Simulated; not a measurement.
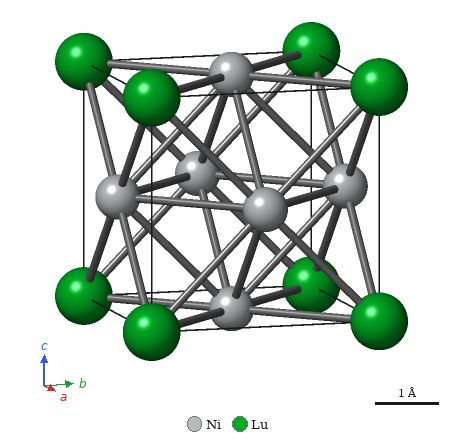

This ball-and-stick model is shown slightly off an axis. Lines trace the edges of the conventional unit cell. Cell: a = 3.78 Å, b = 3.78 Å, c = 3.78 Å, α = 90.00°, β = 90.00°, γ = 90.00°.

The structure is a generated cell, made by putting these elements into a known structure type (the compound may or may not exist in this form); no relaxation was done. A calculation with the program used it as input.

> Notes on the structure:

The material is LuNi₃. It belongs to space group Pm-3m (No. 221) and has a primitive cubic lattice. In terms of structure types, this is Cu₃Au (L1₂) type. The cell has 4 atoms, namely 1 Lu, 3 Ni. The Ni atoms are each bonded to eight Ni and four Lu in a cuboctahedral arrangement (about 2.7 Å to Ni, 2.7 Å to Lu). The coordination shell of Lu holds twelve Ni in a cuboctahedral arrangement at about 2.7 Å. The bonds build a three-dimensional framework.

Calculation details: DFT, PAW plane waves, r2SCAN, spin-orbit; an energy cutoff of 500 eV, k-point mesh 9×9×9, Fermi-Dirac smearing of 0.1 eV, no moments seeded, so the run stays non-magnetic, spinor wavefunctions.

> Is the electronic structure metallic or gapped?

No gap: in this calculation bands cross the Fermi level.

> State the Bader charges by element.

Lu +1.44 e; Ni -0.48 e.

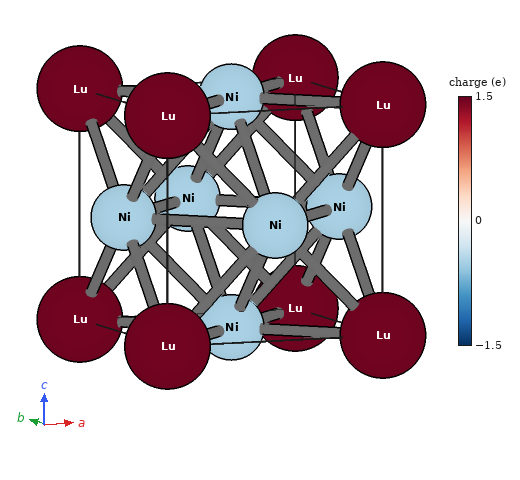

The atoms coloured by those charges. The run's cell of 4 atoms is drawn.

> Has the structure come to rest?

No. All forces vanish to within 0.01 eV/Å. The pressure is -1.6 GPa, so the cell would contract.

Run time: the run behind this (4 atoms in its input) took 65 s (wall time) on 2 threads (processor not recorded). The program was a development build.
